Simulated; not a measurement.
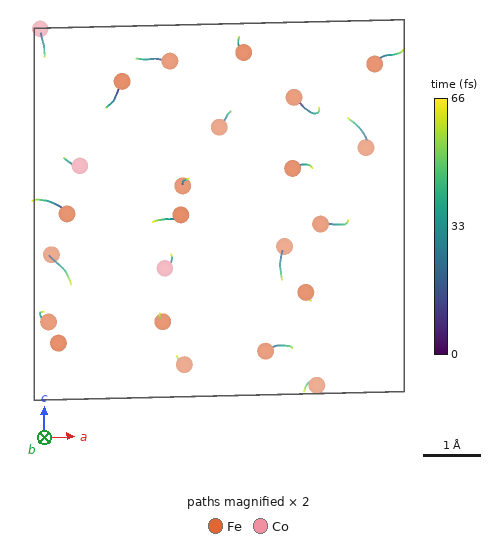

A Born-Oppenheimer molecular dynamics run of an amorphous cell of composition Fe7Co (24 atoms in the cell), 66 fs long. It starts from the last geometry of an earlier run, with fresh velocities. Lines trace each atom's path, coloured by time; spheres stand at the starting positions. The excursions are magnified 2 times. Seen along the b axis in the simulation cell.

These are results of DFT PBEsol, scalar-relativistic, plane waves, PAW, not measurements. Set-up: plane-wave cutoff 420 eV; k-point mesh 1 × 1 × 1; Fermi-Dirac smearing 0.05 eV; volume 1.04 times that of the reference cell; set temperature 300 K; time step 3 fs.

The input:
```yaml
crystal:
  lattice:
    - [6.57111, -0.225053, 0.087582]
    - [-0.225053, 6.296561, -0.202019]
    - [0.087582, -0.202019, 6.599873]
  atoms:
    - { symbol: Fe, position: [0.920021296, 0.2937308732, 0.8828124497] }
    - { symbol: Fe, position: [0.6982519112, 0.2008936639, 0.6071547142] }
    - { symbol: Fe, position: [0.7737601472, 0.569464879, 0.4556905132] }
    - { symbol: Fe, position: [0.3664826027, 0.4725330856, 0.9034223564] }
    - { symbol: Fe, position: [0.4056146554, 0.8424802594, 0.0862192451] }
    - { symbol: Fe, position: [0.4012488302, 0.3875403667, 0.5670201723] }
    - { symbol: Fe, position: [0.0652776051, 0.0441008389, 0.1520201322] }
    - { symbol: Fe, position: [0.3961536806, 0.012066057, 0.4891771395] }
    - { symbol: Fe, position: [0.8965418634, 0.9097347655, 0.658444506] }
    - { symbol: Fe, position: [0.2373424756, 0.0638160385, 0.8518952217] }
    - { symbol: Fe, position: [0.0463662234, 0.8269302465, 0.3902513982] }
    - { symbol: Fe, position: [0.702065638, 0.5277862961, 0.7981630591] }
    - { symbol: Fe, position: [0.5659610676, 0.1780978375, 0.9218617657] }
    - { symbol: Fe, position: [0.0386890902, 0.4164828888, 0.2094455163] }
    - { symbol: Fe, position: [0.6763279606, 0.8861569675, 0.397747389] }
    - { symbol: Fe, position: [0.0884165863, 0.1818958211, 0.499040452] }
    - { symbol: Fe, position: [0.3471819702, 0.2708759058, 0.2030666192] }
    - { symbol: Fe, position: [0.5000386208, 0.7984751316, 0.7226382384] }
    - { symbol: Fe, position: [0.6252187981, 0.5046756915, 0.1173910913] }
    - { symbol: Fe, position: [0.763698415, 0.9066882816, 0.0224805676] }
    - { symbol: Fe, position: [0.7339534714, 0.2136341759, 0.2729933145] }
    - { symbol: Co, position: [0.0161354537, 0.7019177268, 0.9981911804] }
    - { symbol: Co, position: [0.1233190903, 0.5613410113, 0.6273014446] }
    - { symbol: Co, position: [0.352989889, 0.6118840586, 0.3464929374] }
  symmetry: { detect: false }
basis:
  ecutwfc: 420
  xc_grid: 1
kpoints:
  mp_grid: { grid: [1, 1, 1], shift: [0.25, 0.25, 0.25] }
hamiltonian:
  xc: pbesol
scf:
  occupations: { method: fermi_dirac, width: 0.05 }
  lower_state_search: "off"
  convergence: { dr2_threshold: 1.0e-05 }
output:
  forces: true
  stress: true
md:
  timestep: 3.0
  n_steps: 22
  ensemble: nvt_langevin
  friction: 0.015
  temperature: 300.0
  initial_velocities: maxwell_boltzmann
  seed: 40574
```

Command:
```bash
dft run input.yaml --threads 2 --pin off --max-ram 5120MiB --backend cpu --events-out ev --progress --plain --runs-dir out
```

**Describe the motion.**

Root-mean-square distances from the starting positions over the second half, with the common drift of all atoms taken out: Fe 0.23 Å, Co 0.20 Å. The run lasts only 66 fs, too short to tell vibration from diffusion. The mean temperature in the second half is 519 K (standard deviation 157 K). That is above the set 300 K, because the structure releases potential energy faster than the thermostat removes it. The temperature is still falling (723 K in the second quarter, 367 K in the last), so the run isn't equilibrated. The potential energy in the second half lies on average 79.0 meV per atom below the first frame. The first frame is far from relaxed (forces up to 2.9 eV/Å), so much of the motion is the structure settling. The mean pressure there is −20.1 GPa.

Limits of the set-up: the k-point mesh may be coarse for a cell with partly filled bands; the periodic images lie only 6.3 Å apart, so the values are limited by the cell's size; an element that often carries a moment was run without spin polarisation.

Run time: the PBEsol dynamics run behind this (24 atoms in its input) took 5.5 min of wall time on 2 threads of AMD EPYC (Zen 3), with a peak memory of 0.69 GiB. The host was shared with other jobs. The program was a development build.
